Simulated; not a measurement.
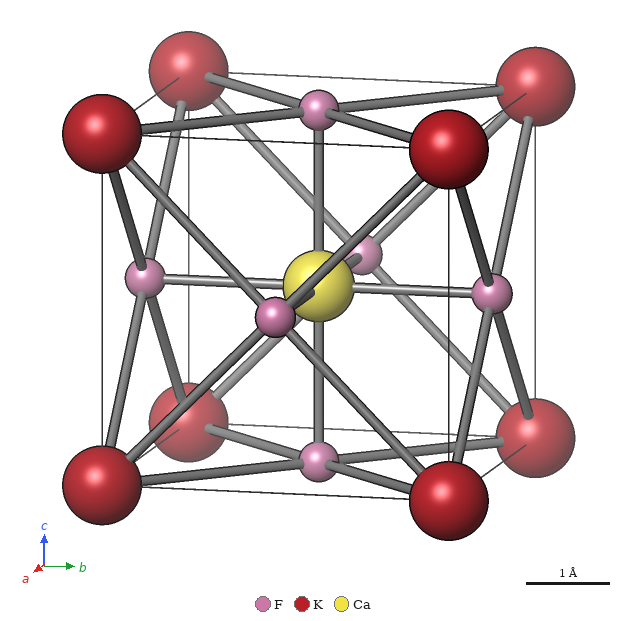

View slightly off an axis, drawn as a ball-and-stick model. The parallelepiped is the conventional unit cell. Cell: a = 4.33 Å, b = 4.33 Å, c = 4.33 Å, α = 90.00°, β = 90.00°, γ = 90.00°.

The geometry is that of a generated cell, made by putting these elements into a known structure type (the compound may or may not exist in this form), without relaxation. It was run through an electronic-structure code as a DFT input.

### Summary of the structure:

The formula is KCaF$_{3}$. Its lattice is primitive cubic, its space group Pm-3m (No. 221). The prototype is cubic perovskite. Cell content: 1 K, 1 Ca, 3 F, that is 1 formula unit. F bonds to four K and two Ca in a distorted octahedral arrangement (about 3.1 Å to K, 2.2 Å to Ca). The K atoms are each bonded to twelve F in a cuboctahedral arrangement at about 3.1 Å. The Ca atoms are each bonded to six F in an octahedral arrangement at about 2.2 Å. The bonds build a three-dimensional framework.

Computational set-up: DFT, PAW plane waves, PBE, E_cut = 420 eV, a 6×6×6 k-point grid, Methfessel-Paxton smearing of 0.053 eV, no spin polarisation.

### Does it come out as a metal, or with a gap?

An insulator at this level, with a gap of 6.64 eV on the k-mesh.

### Predict the Bader charges.

K +0.89 e; Ca +1.61 e; F -0.83 e.

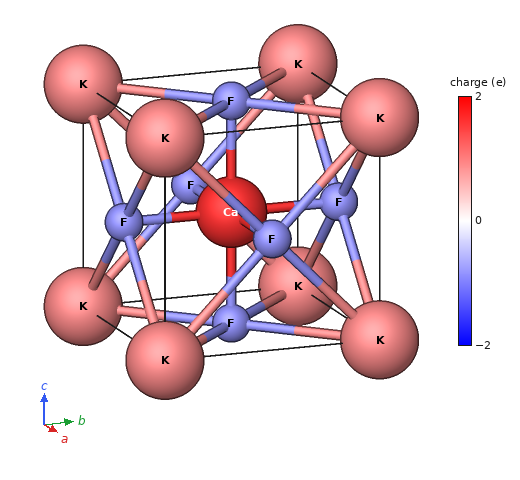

The atoms coloured by those charges. The run's cell of 5 atoms is drawn.

### Is this an equilibrium geometry for the method given?

No. All forces vanish to within 0.01 eV/Å. The pressure is 6.0 GPa, so the cell would expand.

Timing: the run behind this (5 atoms in its input) needed 46 s (wall time) on one thread (processor not recorded). The program was a development build.
